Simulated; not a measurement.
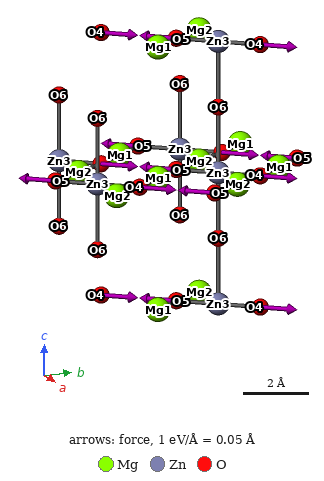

Starting geometry of a crystal of Mg₂ZnO₃ (a generated structure, set up in Cmmm) (coarse preliminary run) with the computed forces as purple arrows. Style: ball-and-stick. Shown: the atoms within 5.0 Å of the atom that moves most (axes of the cell of the calculation), slightly off an axis.

Level of theory: DFT PBE, scalar-relativistic, plane waves, PAW. Set-up: plane-wave cutoff 420 eV; k-point mesh 4 × 4 × 4; occupations gaussian; smearing width 0.1 eV; no spin polarisation; cell and atoms relaxed; force threshold 0.04 eV/Å; at most 70 steps.

**Is this structure relaxed? If not, where do the atoms go?**

It isn't relaxed: the largest force vector, on O atoms, is 25.04 eV/Å. Measured relative to the changing cell, the final displacements run against the starting forces (cosine between the two patterns −1.00). The largest moves relative to the cell, 0.29 Å, are those of O4 and O5. O5 goes along [1 1 0]. Zn and Mg stay in place. Cell: a = b 4.226 → 6.284 Å (+48.7 %), c 4.128 → 3.646 Å (−11.7 %), γ 101.5° → 70.0°. Volume +87.3 %. Near-neighbour distances that change, for instance: Mg1–Mg2 2.674 → 5.147 Å, Mg1–Zn3 2.113 → 3.142 Å, Zn3–O4 1.410 → 2.418 Å, Zn3–O6 2.064 → 1.823 Å. Bond angles that change, for instance: Mg1–O4–Mg2 174.9° → 170.2°. The space group stays Cmmm (No. 65). After 23 accepted moves (28 points after the start) the energy has fallen by 16.419 eV per cell of the calculation. Largest force component: 25 eV/Å at the start, 0.0093 eV/Å at the end. Pressure: 113.29 GPa at the start and 0.20 GPa at the end. The SCF was repeated 5 times at an unchanged geometry on a basis and grid sized afresh for the cell, which shifted the energy by 0.865 eV per cell of the calculation at most. The run took 3.7 min on 1 thread of Intel(R) Xeon(R) Processor @ 2.70GHz, with other jobs on the host, peak memory 0.45 GiB.
